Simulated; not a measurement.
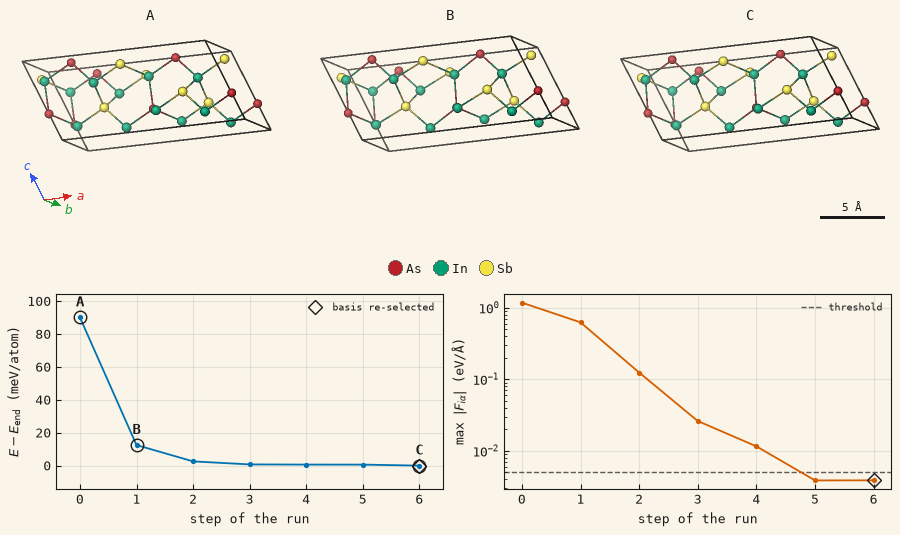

Frames of a relaxation of crystalline In₂SbAs (a generated structure, set up in Cm), marked on the history of the run. The picture is a ball-and-stick view of the conventional cell (2 times the calculation's cell), seen from a free direction. Lengths and directions refer to the drawn axes.

Level of theory: DFT, PBE, plane waves, PAW. Settings: plane-wave cutoff 420 eV; k-point mesh 6 × 6 × 4; occupations fermi dirac; smearing width 0.02 eV; no spin polarisation; cell and atoms relaxed; force threshold 0.005 eV/Å.

> What happens along the run?

The largest move relative to the cell is that of an In atom, 0.16 Å along [1 0 −1]. Largest moves by element: In 0.16 Å, Sb 0.06 Å, As 0.05 Å. The drawn cell changes as follows: a 16.178 → 16.825 Å (+4.0 %), b 4.376 → 4.530 Å (+3.5 %), c 7.580 → 7.833 Å (+3.3 %); the volume changes by +11.3 %. Some distances before and after: In–Sb 2.680 → 2.869 Å, In–Sb 2.680 → 2.841 Å, As–In 2.680 → 2.734 Å. Bond angles that change, for instance: As–In–As 109.5° → 115.7°, In–Sb–In 109.5° → 103.5°, Sb–In–Sb 109.5° → 104.0°. The space group stays Cm (No. 8). Over 5 accepted moves (6 points after the start) the energy falls by 90.1 meV per atom. Largest force component: 1.2 eV/Å at the start, 0.0039 eV/Å at the end. Pressure: 6.27 GPa at the start and 0.00 GPa at the end. The SCF was repeated once at an unchanged geometry on a basis and grid sized afresh for the cell, which shifted the energy by 0.6 meV per atom at most. Cost: 2.2 min on 4 threads of Arm Neoverse V1 (shared host), peak memory 1.1 GiB. From step 0 to 1: In atoms move most (0.20 Å), volume +11.6 %, energy −77.6 meV per atom. From step 1 to 6: an In atom moves most (0.10 Å), volume −0.3 %, energy −12.5 meV per atom.
